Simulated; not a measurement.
System: AsP, space group F-43m (No. 216) (cell built by us, not taken from a database).

The given structure:
```yaml
crystal:
  lattice:
    - [0.00000, 2.92224, 2.92224]
    - [2.92224, 0.00000, 2.92224]
    - [2.92224, 2.92224, 0.00000]
  atoms:
    - { symbol: As, position: [0.00000, 0.00000, 0.00000] }
    - { symbol: P, position: [0.25000, 0.25000, 0.25000] }
```

One of the inputs:
```
crystal:
  lattice:
    - [0.0, 2.922242132, 2.922242132]
    - [2.922242132, 0.0, 2.922242132]
    - [2.922242132, 2.922242132, 0.0]
  atoms:
    - { symbol: As, position: [0.0, 0.0, 0.0] }
    - { symbol: P, position: [0.25, 0.25, 0.25] }
kpoints:
  mp_grid: { grid: [12, 12, 12] }
  band_path:
    path:
      - [0.0, 0.0, 0.0]
      - [-0.5, -0.5, 0.0]
      - [-0.375, -0.375, 0.25]
      - [-0.375, 0.0, 0.375]
      - [0.0, 0.0, 0.0]
      - [0.0, 0.0, 0.5]
      - [-0.5, -0.25, 0.25]
      - [-0.5, -0.5, 0.0]
    npoints: 8
scf:
  occupations: { method: fermi_dirac, width: 0.05 }
hamiltonian:
  xc: pbe
  pseudopotentials: { kind: paw }
output:
  forces: true
  stress: true
  eigenvalues: true
  efg: { contact_densities: true }
  populations: true
  bader: true
  dos: { projected: true, de: 0.2, e_range: [-14, 8] }
```

How it was computed, with an electronic-structure code: periodic Kohn-Sham DFT of a crystal at fixed atoms, scaled to the stated factor times the given cell; pressure positive in compression. Level: PBE.

```tsv
setting	value
method	frozen-core PAW
relativity	scalar
k mesh	12×12×12
occupations	Fermi–Dirac
smearing width	0.05 eV
wave cutoff	420 eV
PAW set	soft_2
```

V(given) is 24.95 Å³/atom.

What does the calculation give for the pressure against V/V(given)? The V/V(given) takes the values 0.950, 0.975, 1.000, 1.025, 1.050.

The pressure falls from 2.782 GPa at V/V(given) 0.950 to −2.101 GPa at 1.050, and changes sign near 1.000. The volume at zero pressure from a fit of the pressures is 25 Å³/atom. The bulk modulus from that fit is 48.4 GPa.

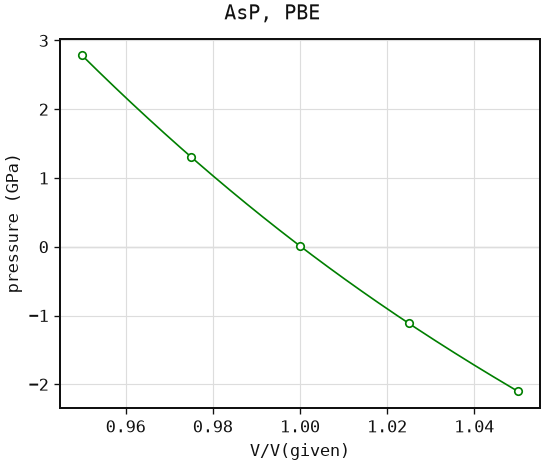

Cost: 5 timed runs behind this (inputs of 2 atoms) took 5.9 to 28 s of wall time each (median 6.4 s), on one thread (processor not recorded). The program was a development build.
